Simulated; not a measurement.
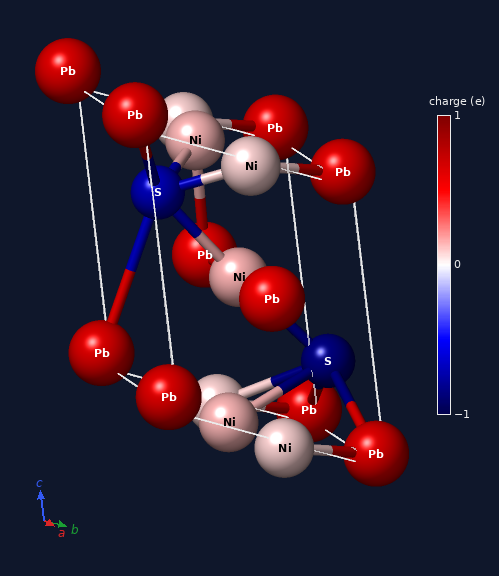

We look at a ball-and-stick model of the crystal slightly off an axis. The edges of the cell (the run's own, in a reduced setting) are marked. The atoms of this Ni3Pb2S2 cell are coloured by their Bader charge.

The calculation used an electronic-structure code, DFT, PAW plane waves, r2SCAN, with plane-wave cutoff 500 eV, k-points about 0.35 Å⁻¹ apart, Fermi-Dirac smearing of 0.026 eV, collinear spins.

Q: Describe the charge distribution among the elements.

A: Most positive: Pb; most negative: S. Charges: about Ni +0.1 e; Pb +0.6 e; S -0.8 to -0.7 e.

Provenance: a known structure type with the cell strained and the atoms shaken on purpose; not relaxed. It was run through an electronic-structure code as a DFT input.

At this level of theory the cell isn't at rest (compressed, at 10 GPa and force components up to 3.9 eV/Å), so its distances can differ from those at equilibrium, the more so the softer the solid.

Time and hardware: the run behind this (7 atoms in its input) took 3.6 min (wall time) on one thread (processor not recorded). The program was a development build.
